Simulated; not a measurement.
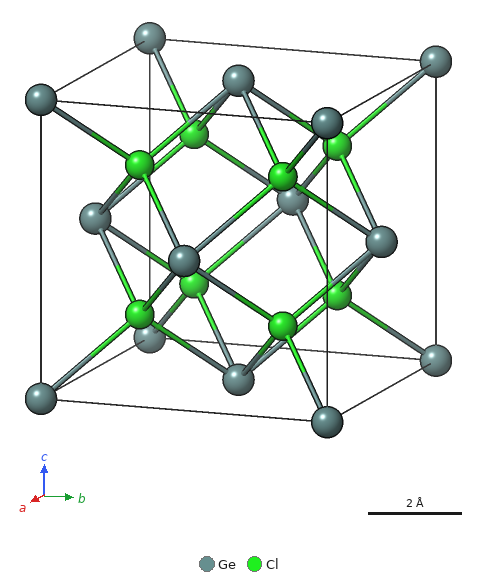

Phonons of solid GeCl$_{2}$ (a generated structure), at the zone centre. A ball-and-stick model of the conventional cell (4 times the calculation's cell), seen slightly off an axis. Lengths and directions refer to the drawn axes.

These are results of DFT PBE, scalar-relativistic, plane waves, PAW, not measurements. Set-up: plane-wave cutoff 420 eV; k-point mesh 6 × 6 × 6; occupations fixed; no spin polarisation.

Frequencies are those without the non-analytic (LO–TO) term.

Question: Which optical modes does it have, at what frequencies, and is it stable there?

Answer: The calculation's cell holds 3 atoms, so there are 6 optical modes, in 2 levels. The optical modes span T₁u + T₂g. One level is unstable (imaginary frequency).

```json
{"level": "1", "symmetry": "T₁u", "frequency (cm⁻¹)": "80i", "activity": "infrared-active"}
{"level": "2", "symmetry": "T₂g", "frequency (cm⁻¹)": "186", "activity": "Raman-active"}
```

The modes drawn as arrows (one member of each degenerate set):

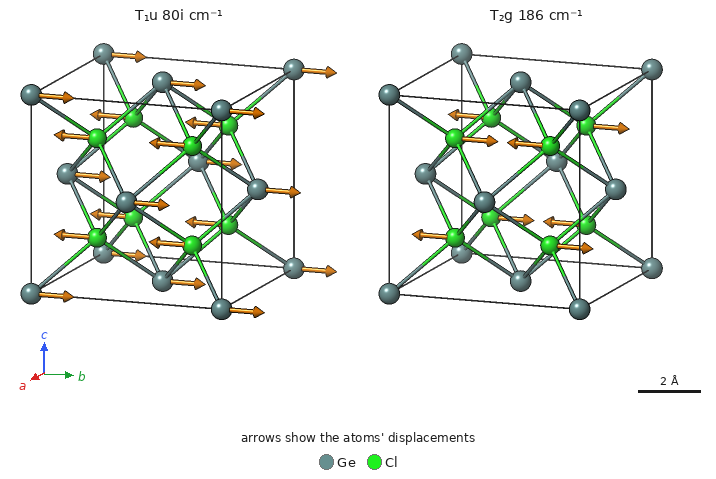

Run time: the PBE phonon run behind this took 1.8 min of wall time on one thread of Arm Neoverse V1, with a peak memory of 0.58 GiB. Launch command: `dft run input.yaml --threads 1 --pin off --max-ram 2048MiB --backend cpu --events-out ev --progress --plain --runs-dir out`. The host was shared with other jobs. The program was a development build.
